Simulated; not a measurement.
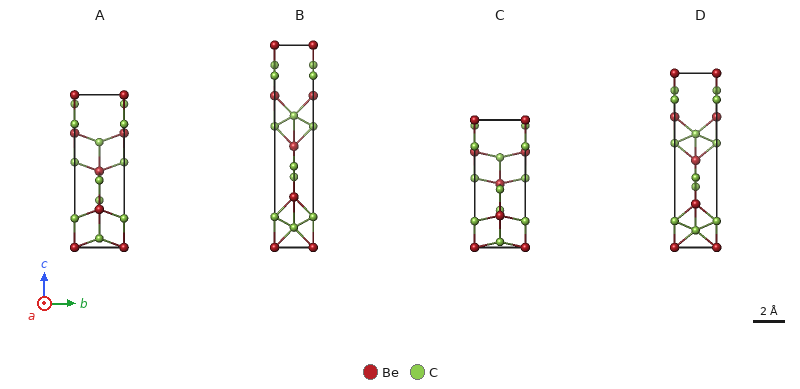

4 geometries from one relaxation of solid BeC2 (built on the anatase_141 type) (coarse preliminary run), in shuffled order. A ball-and-stick model of the conventional cell (2 times the calculation's cell), seen along the a axis. Lengths and directions refer to the drawn axes.

Case: anatase type (I4_1/amd, No. 141).

Theory: DFT PBE, scalar-relativistic, plane waves, PAW. Set-up: plane-wave cutoff 420 eV; k-point mesh 8 × 8 × 8; occupations gaussian; smearing width 0.1 eV; no spin polarisation; cell and atoms relaxed; force threshold 0.04 eV/Å; at most 70 steps.

Order the frames from highest to lowest energy.

Answer. C, A, D, B. They are steps 0, 4, 8, 22, at +1817 meV per atom, +1606 meV per atom, +375 meV per atom relative to the last. The largest moves relative to the cell, 0.74 Å, are those of C atoms. Be stays in place. The volume changes by −8.1 %, with a = b 3.355 → 2.553 Å (−23.9 %), c 8.434 → 13.388 Å (+58.7 %). Near-neighbour distances that change, for instance: C–C 2.170 → 1.458 Å, Be–C 1.743 → 2.025 Å, Be–C 1.717 → 1.838 Å. New near contacts form: C–C (2.17 → 1.46 Å). Among the angles between lasting bonds that change: C–Be–C 155.4° → 88.0°, Be–C–Be 155.4° → 88.0°, C–Be–C 102.3° → 136.0°. The space group stays I4_1/amd (No. 141). The energy falls by 1817 meV per atom in 18 accepted moves (22 points after the start). Largest force component: 0.86 eV/Å at the start, 0.011 eV/Å at the end. Pressure: 23.32 GPa at the start and 0.05 GPa at the end. The line search rejected the trial step at point 11 of the run, counted from 0. At 3 points the geometry stayed and the basis and grid were re-selected for the new cell (energy shift of 132 meV per atom at most each time). Cost: 62 s on 1 thread of Intel(R) Xeon(R) 6975P-C (Granite Rapids) (shared host), peak memory 0.36 GiB.
